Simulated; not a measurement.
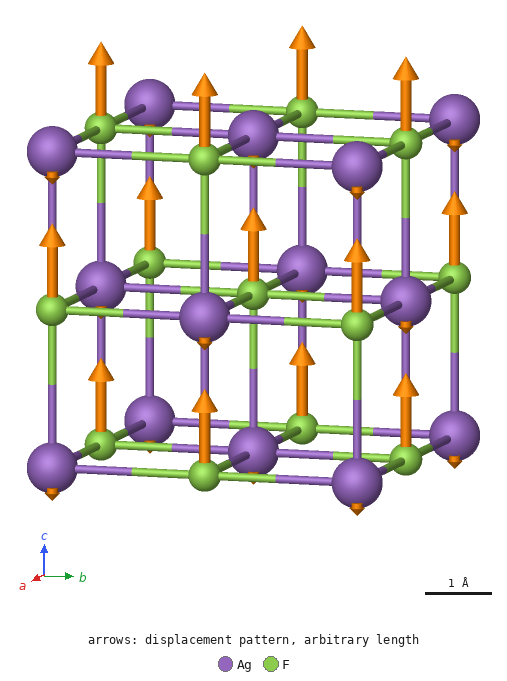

One vibrational mode of crystalline AgF (a generated structure) at a fixed volume at the zone centre. The orange arrows are the displacements of the atoms (eigenvector over the root of the mass), of arbitrary overall length and sign. A ball-and-stick model of the conventional cell (4 times the calculation's cell), seen slightly off an axis. Lengths and directions refer to the drawn axes.

All numbers below come from DFT PBE, scalar-relativistic, plane waves, PAW.

Input file:
```yaml
crystal:
  lattice:
    - [0.0, 2.4568, 2.4568]
    - [2.4568, 0.0, 2.4568]
    - [2.4568, 2.4568, 0.0]
  atoms:
    - { symbol: Ag, position: [0.0, 0.0, 0.0] }
    - { symbol: F, position: [0.5, 0.5, 0.5] }
basis:
  ecutwfc: 420
kpoints:
  mp_grid: { grid: [14, 14, 14] }
hamiltonian:
  xc: pbe
scf:
  occupations: { method: fermi_dirac, width: 0.15 }
output:
  eigenvalues: true
phonons:
  method: dfpt
  eigenvectors: true
```

Launched with:
```bash
dft run input.yaml --threads 1 --pin off --max-ram 1228MiB --backend cpu --events-out ev --progress --plain --runs-dir out
```

The frequencies depend somewhat on the k-mesh and the smearing.

> What mode is this, and where does it lie in the spectrum?

This is the T₁u mode (triply degenerate; one member of the set is drawn) at 197 cm⁻¹, the only optical level, infrared-active by symmetry. The F sublattice moves against the Ag sublattice, along c; it stretches short Ag–F bonds (2.46 Å); the kinetic energy is shared as F 85 %, Ag 15 %. In this calculation the crystal has no gap, so free carriers would screen its infrared response.

The PBE phonon run behind this took 58 s (wall time) on one thread of Arm Neoverse N1, with a peak memory of 0.63 GiB. The host was shared with other jobs. The program was a development build.
